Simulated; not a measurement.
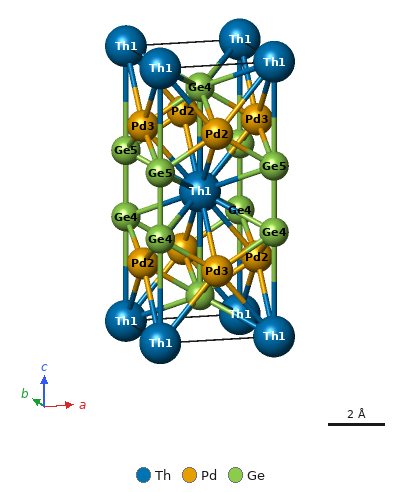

*The input geometry (ball-and-stick view of the cell 2 times as large as that of the calculation, set on its symmetry axes, seen slightly off an axis; atoms are numbered from 1 in the order of the input).*

# ThGe$_{2}$Pd$_{2}$: density-of-states calculation (part 1 of 2)

The run: density-of-states calculation of ThGe$_{2}$Pd$_{2}$ (I4/mmm, 5 atoms in the cell). Method and program: DFT PBE+U by linear response, scalar-relativistic, plane waves, PAW, no spin polarisation.

It belongs to a series of runs on one base structure; here: U by self-consistent. Figures and captions count atoms from 1; the log counts them from 0 in places.

What the program printed:
```
Warning: output.stress: scf.convergence.dr2_threshold = 1e-7 eV (the SCF's general default) is looser than the 5e-10 eV advised for a printed stress (1e-10 eV for each atom of the cell: 5). What an SCF threshold leaves in a stress goes as its square root, and in the free energy as the threshold itself, and one threshold admits the most on a small cell: of the crystals measured, under no hybrid functional and no lock of the moments, on runs that ended without the residual-converged pass, on stresses that held no estimate of that error, the worst erred by over 100 MPa in a component at 1e-7 eV an atom and by under 5 at 1e-10. Set scf.convergence.dr2_threshold to 5e-10 eV or tighter. The threshold is an SCF's pass mark: one that does not reach it within its budget of iterations ends unconverged, or closes short of it on a stop that the run arms, and scf.convergence.dr2_threshold's page says what that costs each kind of run
Th: projections on atomic orbitals take those of the free atom [Xe 4f14 5d10] 5f0 6s2 6p6 6d2 7s2, of charge +0.00 (hamiltonian.pseudopotentials.projection_atoms); the dataset's partial waves leave at most 9.8e-5 of an orbital's norm unspanned inside its sphere
Pd: projections on atomic orbitals take those of the free atom [Ar 3d10] 4s2 4p6 4d10, of charge +0.00 (hamiltonian.pseudopotentials.projection_atoms); the dataset's partial waves leave at most 1.0e-5 of an orbital's norm unspanned inside its sphere
Ge: projections on atomic orbitals take those of the free atom [Ar] 3d10 4s2 4p2, of charge +0.00 (hamiltonian.pseudopotentials.projection_atoms); the dataset's partial waves leave at most 1.2e-6 of an orbital's norm unspanned inside its sphere
Engine: dft, aarch64-unknown-linux-gnu
Pseudopotentials: kind: paw
Pseudopotential: Th, paw, valence charge 12, recommended cutoff 420 eV (normal), Th.paw
Pseudopotential: Pd, paw, valence charge 18, recommended cutoff 420 eV (normal), Pd.paw
Pseudopotential: Ge, paw, valence charge 14, recommended cutoff 420 eV (normal), Ge.paw
Functional definition: PBE
  parameter kappa = 0.804
  parameter beta = 0.06672455060314922
  exchange = pbe_x(kappa = kappa, mu = beta*pi^2/3)
  correlation = pbe_c(beta = beta)
davidson cushion auto → off  (block headroom 8 ≥ Hubbard manifold empty extent 7; pin scf.eigensolver.cushion to override)
LR-U cycle 1: input U_eff = [0.000] eV
Crystal: 5 atoms, lattice volume = 93.194 Å³
Basis set: ecut = 420 eV, 1793 PW (Γ), exchange–correlation on 80×80×80 points (8 copies of the dense FFT grid, shifted against one another)
Bands: 46, of which v1, the nominal top of the filled ones, is band 38 counted from 1 (37 counted from 0)
Symmetry: 16 space group operations
Space group: I4/mmm (ITA 139), of the structure as read, at distance tolerance 4.5e-5 Å
k-points: 59 of 512
Non-local potential: Th, projectors of the file, l = 0: 3, l = 1: 2, l = 2: 2, l = 3: 3
Non-local potential: Pd, projectors of the file, l = 0: 2, l = 1: 2, l = 2: 2, l = 3: 1
Non-local potential: Ge, projectors of the file, l = 0: 2, l = 1: 2, l = 2: 3, l = 3: 1
PAW form: soft (Blöchl's): semilocal exchange-correlation on the pseudo side does not see the compensation charge
PAW one-centre angular grid: Th, 590 points (default); XC on 64 Gauss nodes
PAW one-centre angular grid: Pd, 590 points (default); XC on 64 Gauss nodes
PAW one-centre angular grid: Ge, 590 points (default); XC on 64 Gauss nodes
Initial density: superposition of atomic densities (chi_scale 0.1, normalization cell, long waves kept (reshape's long-wave potential 0.00 eV rms))
Initial wavefunctions: pseudopotential atomic-orbital guess
Functional: x = pbe(κ = 0.804, μ = 0.2195149727645171), c = pbe(β = 0.06672455060314922)
SCF iter   1: F=—  HF=-35801.633729 eV  |F-HF|=—  |Δ(HF+E_count)|=         —  Δρ=5.93e-1  dr2=8.09e2  ethr=1.00e-1  ⟨swp⟩=3.5  Hψ=6997  notcnv=0
preconditioner: auto → Kerker (q_TF=auto, 2.637 Å⁻¹)  [metal: Δε(μ)=0.000 eV  Ē_g=13.296 eV  σ=0.050 eV  W_gap=0.01  n_scr=32 (ndim 8)  ℏωp=29.3 eV  f_vac=0.000  D(μ)=13.15/eV (n_scr^D=204)]
SCF iter   2: F=—  HF=-35799.280519 eV  |F-HF|=—  |Δ(HF+E_count)|=    2.35e0  Δρ=2.90e-1  dr2=9.94e1  ethr=1.00e-1  ⟨swp⟩=5.4  Hψ=9404  notcnv=0
SCF iter   3: F=—  HF=-35782.341473 eV  |F-HF|=—  |Δ(HF+E_count)|=    1.69e1  Δρ=1.50e-1  dr2=3.48e1  ethr=1.00e-1  ⟨swp⟩=2.5  Hψ=5462  notcnv=0
SCF iter   4: F=—  HF=-35776.286261 eV  |F-HF|=—  |Δ(HF+E_count)|=    6.06e0  Δρ=6.90e-2  dr2=9.52e0  ethr=4.58e-2  ⟨swp⟩=5.1  Hψ=6322  notcnv=0  defer=13
SCF iter   5: F=—  HF=-35773.933897 eV  |F-HF|=—  |Δ(HF+E_count)|=    2.35e0  Δρ=3.52e-2  dr2=2.59e0  ethr=1.25e-2  ⟨swp⟩=6.3  Hψ=7281  notcnv=0  defer=64
SCF iter   6: F=—  HF=-35773.608968 eV  |F-HF|=—  |Δ(HF+E_count)|=   3.25e-1  Δρ=2.22e-2  dr2=1.19e0  ethr=3.41e-3  ⟨swp⟩=4.9  Hψ=6024  notcnv=0  defer=59
SCF iter   7: F=—  HF=-35773.415010 eV  |F-HF|=—  |Δ(HF+E_count)|=   1.94e-1  Δρ=1.28e-2  dr2=3.90e-1  ethr=1.57e-3  ⟨swp⟩=6.4  Hψ=6912  notcnv=0  defer=68
iter 8 solved again at ethr=4.82e-5 eV; its pass at ethr=5.13e-4 eV (dr2=3.66e-2 eV) is discarded
SCF iter   8: F=—  HF=-35773.335764 eV  |F-HF|=—  |Δ(HF+E_count)|=   7.92e-2  Δρ=3.88e-3  dr2=3.69e-2  ethr=4.82e-5  ⟨swp⟩=2.8  Hψ=12456  notcnv=0  defer=4
SCF iter   9: F=—  HF=-35773.330338 eV  |F-HF|=—  |Δ(HF+E_count)|=   5.43e-3  Δρ=1.69e-3  dr2=6.21e-3  ethr=4.82e-5  ⟨swp⟩=4.2  Hψ=5856  notcnv=0  defer=2
SCF iter  10: F=—  HF=-35773.329181 eV  |F-HF|=—  |Δ(HF+E_count)|=   1.16e-3  Δρ=3.35e-4  dr2=2.17e-4  ethr=8.16e-6  ⟨swp⟩=5.2  Hψ=7331  notcnv=0
SCF iter  11: F=—  HF=-35773.329153 eV  |F-HF|=—  |Δ(HF+E_count)|=   2.77e-5  Δρ=6.70e-5  dr2=9.61e-6  ethr=2.85e-7  ⟨swp⟩=4.4  Hψ=6048  notcnv=0  defer=1
SCF iter  12: F=—  HF=-35773.329152 eV  |F-HF|=—  |Δ(HF+E_count)|=   5.59e-7  Δρ=5.09e-5  dr2=6.11e-6  ethr=1.26e-8  ⟨swp⟩=4.1  Hψ=5984  notcnv=0
SCF iter  13: F=—  HF=-35773.329151 eV  |F-HF|=—  |Δ(HF+E_count)|=   1.10e-6  Δρ=1.26e-5  dr2=4.82e-7  ethr=8.04e-9  ⟨swp⟩=3.8  Hψ=5309  notcnv=0
SCF iter  14: F=—  HF=-35773.329151 eV  |F-HF|=—  |Δ(HF+E_count)|=   1.72e-8  Δρ=2.64e-6  dr2=4.55e-9  ethr=6.35e-10  ⟨swp⟩=4.8  Hψ=6161  notcnv=0
SCF iter  15: F=—  HF=-35773.329151 eV  |F-HF|=—  |Δ(HF+E_count)|=   3.06e-9  Δρ=1.32e-6  dr2=1.52e-9  ethr=5.98e-12  ⟨swp⟩=5.0  Hψ=8061  notcnv=0
SCF iter  16: F=—  HF=-35773.329151 eV  |F-HF|=—  |Δ(HF+E_count)|=  7.28e-12  Δρ=6.84e-7  dr2=9.60e-10  ethr=2.00e-12  ⟨swp⟩=4.4  Hψ=6177  notcnv=0
SCF iter  17: F=—  HF=-35773.329151 eV  |F-HF|=—  |Δ(HF+E_count)|=  1.53e-10  Δρ=2.37e-7  dr2=1.18e-10  ethr=1.35e-12 (applied; sched 1.26e-12)  ⟨swp⟩=3.2  Hψ=5064  notcnv=0
SCF iter  18: F=-35773.329151 eV  HF=-35773.329151 eV  |F-HF|=7.28e-12  |Δ(HF+E_count)|=  7.28e-12  Δρ=4.74e-8  dr2=4.52e-12  ethr=1.29e-12 (applied; sched 1.00e-12)  ⟨swp⟩=2.0  Hψ=4964  notcnv=0
SCF 1 converged in 18 iterations: F = -35773.329151 eV  dr2 = 4.52e-12
  greatest PAW one-centre occupation: 0.999 electrons in one spin orbital (limit 2), on the Pd atom at site 2 (counted from 0), in its partial waves of l = 0
NSCF: frozen V_eff on 59 k-points
NSCF: frozen V_eff on 300 k-points
DFPT response loops at q = (0, -0.5, 0) (fractional): preconditioner auto → Kerker (q_TF=auto, 2.637 Å⁻¹) (partly filled bands, converged f_vac=0.000); β = 1.00, the filter's whole step (`scf.mixing.beta` (0.50) is not read by the response loops under this deck's `scf.mixing.preconditioner`; to damp them name `kerker` or `kerker_dos`, under which they read `scf.mixing.beta`, and type it under 1.00, their step now; both keys bind the ground state too); Broyden in place of MSR1
NSCF: frozen V_eff on 190 k-points
DFPT response loops at q = (0, 0, -0.5) (fractional): mixed as the last ones told, above
NSCF: frozen V_eff on 59 k-points
DFPT response loops at q = (0, 0, 0) (fractional): mixed as the last ones told, above
NSCF: frozen V_eff on 118 k-points
DFPT response loops at q = (-0.5, -0.5, -0.5) (fractional): mixed as the last ones told, above
LR-U cycle 1: largest |computed − input| of the U and V asked for = 2.1192 eV
LR-U cycle 2: input U_eff = [2.119] eV
Initial density: handed on by an earlier stage of this run
Initial wavefunctions: pseudopotential atomic-orbital guess (no wavefunctions were taken with the density)
iter 1 solved again at ethr=1.41e-4 eV; its pass at ethr=1.00e-1 eV (dr2=1.07e-1 eV) is discarded
SCF iter   1: F=—  HF=-35772.906990 eV  |F-HF|=—  |Δ(HF+E_count)|=         —  Δρ=6.25e-3  dr2=8.79e-2  ethr=1.41e-4  ⟨swp⟩=7.9  Hψ=17855  notcnv=1
preconditioner: auto → Kerker (q_TF=auto, 2.637 Å⁻¹)  [metal: Δε(μ)=0.018 eV  Ē_g=14.817 eV  σ=0.050 eV  W_gap=0.20  n_scr=32 (ndim 8)  ℏωp=29.3 eV  f_vac=0.000  D(μ)=1.09/eV (n_scr^D=2)]
SCF iter   2: F=—  HF=-35772.893906 eV  |F-HF|=—  |Δ(HF+E_count)|=   1.31e-2  Δρ=3.36e-3  dr2=2.29e-2  ethr=1.16e-4  ⟨swp⟩=5.9  Hψ=6615  notcnv=0  defer=10
SCF iter   3: F=—  HF=-35772.887373 eV  |F-HF|=—  |Δ(HF+E_count)|=   6.53e-3  Δρ=1.44e-3  dr2=3.84e-3  ethr=3.02e-5  ⟨swp⟩=5.3  Hψ=7448  notcnv=0  defer=1
iter 4 solved again at ethr=1.33e-7 eV; its pass at ethr=5.06e-6 eV (dr2=1.01e-4 eV) is discarded
SCF iter   4: F=—  HF=-35772.886337 eV  |F-HF|=—  |Δ(HF+E_count)|=   1.04e-3  Δρ=3.31e-4  dr2=1.05e-4  ethr=1.33e-7  ⟨swp⟩=3.4  Hψ=12482  notcnv=0  defer=1
SCF iter   5: F=—  HF=-35772.886357 eV  |F-HF|=—  |Δ(HF+E_count)|=   2.00e-5  Δρ=8.71e-5  dr2=1.37e-5  ethr=1.33e-7  ⟨swp⟩=3.8  Hψ=5785  notcnv=0
SCF iter   6: F=—  HF=-35772.886356 eV  |F-HF|=—  |Δ(HF+E_count)|=   1.21e-6  Δρ=3.68e-5  dr2=1.33e-6  ethr=1.81e-8  ⟨swp⟩=4.3  Hψ=6398  notcnv=0
SCF iter   7: F=—  HF=-35772.886355 eV  |F-HF|=—  |Δ(HF+E_count)|=   1.14e-6  Δρ=1.36e-5  dr2=3.10e-7  ethr=1.75e-9  ⟨swp⟩=4.8  Hψ=6933  notcnv=0
SCF iter   8: F=—  HF=-35772.886355 eV  |F-HF|=—  |Δ(HF+E_count)|=   9.22e-8  Δρ=3.44e-6  dr2=1.35e-8  ethr=4.07e-10  ⟨swp⟩=4.6  Hψ=6028  notcnv=0
SCF iter   9: F=—  HF=-35772.886355 eV  |F-HF|=—  |Δ(HF+E_count)|=   2.21e-9  Δρ=1.02e-6  dr2=1.38e-9  ethr=1.77e-11  ⟨swp⟩=4.2  Hψ=6708  notcnv=0
SCF iter  10: F=—  HF=-35772.886355 eV  |F-HF|=—  |Δ(HF+E_count)|=  1.38e-10  Δρ=2.37e-7  dr2=8.66e-11  ethr=1.81e-12  ⟨swp⟩=3.4  Hψ=5608  notcnv=0
SCF iter  11: F=—  HF=-35772.886355 eV  |F-HF|=—  |Δ(HF+E_count)|=    0.00e0  Δρ=6.86e-8  dr2=9.35e-12  ethr=1.29e-12 (applied; sched 1.00e-12)  ⟨swp⟩=2.1  Hψ=4968  notcnv=0
SCF iter  12: F=-35772.886355 eV  HF=-35772.886355 eV  |F-HF|=0.00e0  |Δ(HF+E_count)|=  7.28e-12  Δρ=3.75e-8  dr2=1.59e-12  ethr=1.29e-12 (applied; sched 1.00e-12)  ⟨swp⟩=2.0  Hψ=4963  notcnv=0
SCF 2 converged in 12 iterations: F = -35772.886355 eV  dr2 = 1.59e-12
NSCF: frozen V_eff on 59 k-points
NSCF: frozen V_eff on 300 k-points
DFPT response loops at q = (0, -0.5, 0) (fractional): mixed as the last ones told, above
NSCF: frozen V_eff on 190 k-points
DFPT response loops at q = (0, 0, -0.5) (fractional): mixed as the last ones told, above
NSCF: frozen V_eff on 59 k-points
DFPT response loops at q = (0, 0, 0) (fractional): mixed as the last ones told, above
NSCF: frozen V_eff on 118 k-points
DFPT response loops at q = (-0.5, -0.5, -0.5) (fractional): mixed as the last ones told, above
LR-U cycle 2: largest |computed − input| of the U and V asked for = 0.2934 eV
LR-U cycle 3: input U_eff = [1.826] eV
iter 1 solved again at ethr=5.82e-6 eV; its pass at ethr=1.00e-1 eV (dr2=4.42e-3 eV) is discarded
SCF iter   1: F=—  HF=-35772.939438 eV  |F-HF|=—  |Δ(HF+E_count)|=         —  Δρ=7.61e-4  dr2=1.33e-3  ethr=5.82e-6  ⟨swp⟩=12.5  Hψ=21965  notcnv=2
preconditioner: auto → Kerker (q_TF=auto, 2.637 Å⁻¹)  [metal: Δε(μ)=0.009 eV  Ē_g=14.515 eV  σ=0.050 eV  W_gap=0.10  n_scr=32 (ndim 8)  ℏωp=29.3 eV  f_vac=0.000  D(μ)=1.55/eV (n_scr^D=10)]
SCF iter   2: F=—  HF=-35772.939239 eV  |F-HF|=—  |Δ(HF+E_count)|=   1.99e-4  Δρ=3.95e-4  dr2=3.38e-4  ethr=1.75e-6  ⟨swp⟩=3.3  Hψ=5116  notcnv=0
iter 3 solved again at ethr=3.78e-8 eV; its pass at ethr=4.44e-7 eV (dr2=2.88e-5 eV) is discarded
SCF iter   3: F=—  HF=-35772.939159 eV  |F-HF|=—  |Δ(HF+E_count)|=   8.05e-5  Δρ=1.28e-4  dr2=2.89e-5  ethr=3.78e-8  ⟨swp⟩=2.5  Hψ=11197  notcnv=0
SCF iter   4: F=—  HF=-35772.939150 eV  |F-HF|=—  |Δ(HF+E_count)|=   9.17e-6  Δρ=3.75e-5  dr2=1.38e-6  ethr=3.78e-8  ⟨swp⟩=4.4  Hψ=5696  notcnv=0
SCF iter   5: F=—  HF=-35772.939150 eV  |F-HF|=—  |Δ(HF+E_count)|=   2.37e-7  Δρ=1.26e-5  dr2=1.87e-7  ethr=1.81e-9  ⟨swp⟩=4.4  Hψ=6832  notcnv=0
SCF iter   6: F=—  HF=-35772.939150 eV  |F-HF|=—  |Δ(HF+E_count)|=   6.49e-8  Δρ=5.45e-6  dr2=3.51e-8  ethr=2.46e-10  ⟨swp⟩=3.4  Hψ=6237  notcnv=0
SCF iter   7: F=—  HF=-35772.939150 eV  |F-HF|=—  |Δ(HF+E_count)|=   1.06e-8  Δρ=1.45e-6  dr2=2.56e-9  ethr=4.62e-11  ⟨swp⟩=4.0  Hψ=6179  notcnv=0
SCF iter   8: F=—  HF=-35772.939150 eV  |F-HF|=—  |Δ(HF+E_count)|=  2.55e-10  Δρ=3.50e-7  dr2=1.57e-10  ethr=3.37e-12  ⟨swp⟩=4.3  Hψ=6687  notcnv=0
SCF iter   9: F=—  HF=-35772.939150 eV  |F-HF|=—  |Δ(HF+E_count)|=  7.28e-12  Δρ=1.22e-7  dr2=2.31e-11  ethr=1.30e-12 (applied; sched 1.00e-12)  ⟨swp⟩=2.0  Hψ=4966  notcnv=0
SCF iter  10: F=-35772.939150 eV  HF=-35772.939150 eV  |F-HF|=0.00e0  |Δ(HF+E_count)|=  7.28e-12  Δρ=2.72e-8  dr2=9.43e-13  ethr=1.29e-12 (applied; sched 1.00e-12)  ⟨swp⟩=2.0  Hψ=4963  notcnv=0
SCF 3 converged in 10 iterations: F = -35772.939150 eV  dr2 = 9.43e-13
NSCF: frozen V_eff on 59 k-points
NSCF: frozen V_eff on 300 k-points
DFPT response loops at q = (0, -0.5, 0) (fractional): mixed as the last ones told, above
NSCF: frozen V_eff on 190 k-points
DFPT response loops at q = (0, 0, -0.5) (fractional): mixed as the last ones told, above
NSCF: frozen V_eff on 59 k-points
DFPT response loops at q = (0, 0, 0) (fractional): mixed as the last ones told, above
NSCF: frozen V_eff on 118 k-points
DFPT response loops at q = (-0.5, -0.5, -0.5) (fractional): mixed as the last ones told, above
LR-U cycle 3: largest |computed − input| of the U and V asked for = 0.0386 eV
LR-U cycle 4: input U_eff = [1.864] eV
iter 1 solved again at ethr=7.51e-6 eV; its pass at ethr=1.00e-1 eV (dr2=5.71e-3 eV) is discarded
```

Cost: the run behind this (5 atoms in its input) took 4.2 min (wall time) on 8 threads of Arm Neoverse V1, with a peak memory of 1.7 GiB. Command: `dft run input.yaml --threads 8 --pin off --max-ram 12288MiB --backend cpu --events-out ev --progress --plain --runs-dir out`. The host was shared, so the time is rough. The program was a development build.
